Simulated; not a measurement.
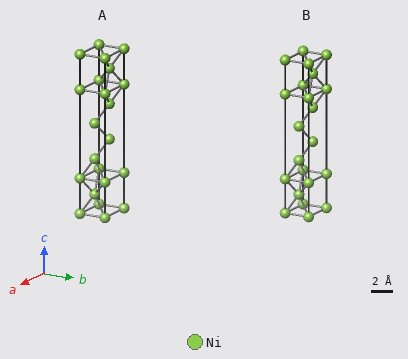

Two geometries of crystalline Ni (built on the samarium (9R)_166 type) (coarse preliminary run), drawn at one scale. One is the start of a relaxation, the other its converged end. Style: ball-and-stick. Shown: the conventional cell (3 times the calculation's cell), from a free direction. Lengths and directions refer to the drawn axes.

The calculation used an electronic-structure code, DFT PBEsol, scalar-relativistic, plane waves, PAW. (plane-wave cutoff 420 eV; k-point mesh 9 × 9 × 9; occupations gaussian; smearing width 0.1 eV; collinear spin; cell and atoms relaxed; force threshold 0.04 eV/Å; at most 70 steps)

Which one is relaxed?

Structure B is the relaxed one. Case: samarium (9R) type (R-3m, No. 166). The largest moves relative to the cell, 0.005 Å, are those of Ni atoms. The drawn cell changes as follows: a = b 2.604 → 2.440 Å (−6.3 %), c 18.875 → 18.112 Å (−4.0 %); the volume changes by −15.7 %. Among the contacts that change: Ni–Ni 2.604 → 2.440 Å, Ni–Ni 2.580 → 2.452 Å. The space group stays R-3m (No. 166). Over 4 accepted moves (5 points after the start) the energy falls by 0.562 eV per cell of the calculation. Largest force component: 0.06 eV/Å at the start, 0.00091 eV/Å at the end. Pressure: −25.57 GPa at the start and 0.04 GPa at the end. The SCF was repeated once at an unchanged geometry on a basis and grid sized afresh for the cell, which shifted the energy by 2.7 meV per cell of the calculation at most.

Timing: the PBEsol cell relaxation behind this (3 atoms in its input) took 2.1 min (wall time) on one thread (processor not recorded). The program was a development build.
